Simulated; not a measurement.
Given this structure, coordinates from a relaxation with DFT PBE, scalar-relativistic, plane waves, PAW; the starting structure was generated, so it need not be a known form of this composition, written in its standard cell:

```yaml
crystal:
  lattice:
    - [4.28967, 0.00000, 0.00000]
    - [-2.14484, 3.71496, 0.00000]
    - [0.00000, 0.00000, 7.01875]
  atoms:
    - { symbol: Sr, position: [0.33333, 0.66667, 0.75000] }
    - { symbol: Sr, position: [0.66667, 0.33333, 0.25000] }
```

> What does the kinematic electron diffraction pattern along [101] look like at 80 kV (B = 0.8 Å²)?

The spots form a centred rectangular net whose two shortest vectors correspond to d = 3.71 Å and 3.28 Å, 63.8° apart. They are 0 1 0 and 1 0 -1. The pattern has symmetry 2mm. A glide plane extinguishes reflections such as 1 -2 -1, 1 1 -1; reflections such as 3 -3 -3, 3 0 -3, 1 4 -1 are allowed by the space group but vanish because the atoms sit on special positions.

Strongest reflections with d > 1.04 Å, one of each family (|F|² from tabulated Gaussian fits of the electron scattering factors, times a small damping for the curvature of the Ewald sphere):

```json
{"hkl": "1 0 -1", "d (Å)": "3.283", "I (strongest = 100)": "100"}
{"hkl": "0 1 0", "d (Å)": "3.715", "I (strongest = 100)": "41"}
{"hkl": "2 -1 -2", "d (Å)": "1.830", "I (strongest = 100)": "41"}
{"hkl": "1 2 -1", "d (Å)": "1.377", "I (strongest = 100)": "15"}
{"hkl": "0 3 0", "d (Å)": "1.238", "I (strongest = 100)": "15"}
{"hkl": "0 2 0", "d (Å)": "1.857", "I (strongest = 100)": "11"}
```

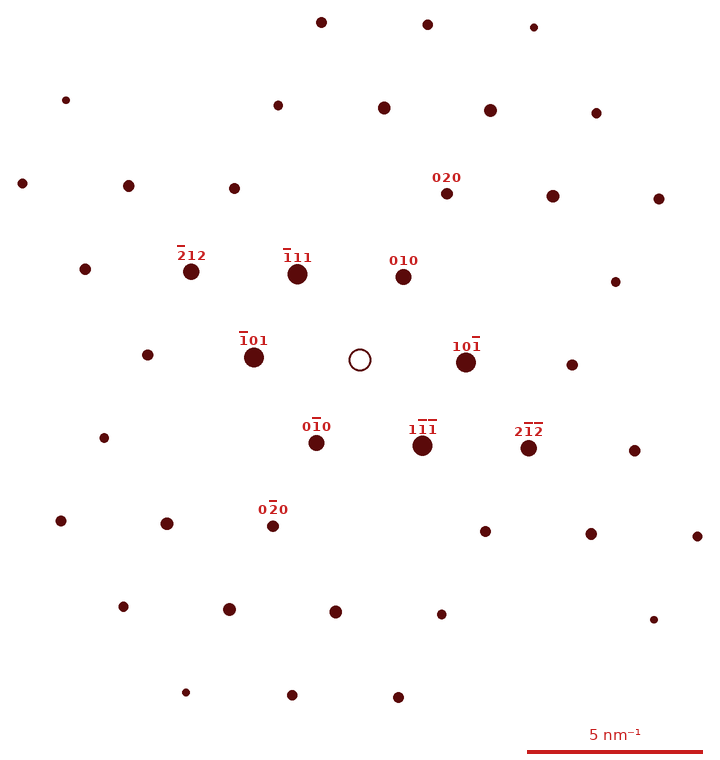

Calculated pattern, seen from the source side with [101] pointing towards the source.

Cost: the PBE cell relaxation behind this (2 atoms in its input) took 10 s (wall time) on 2 threads (processor not recorded). The program was a development build.
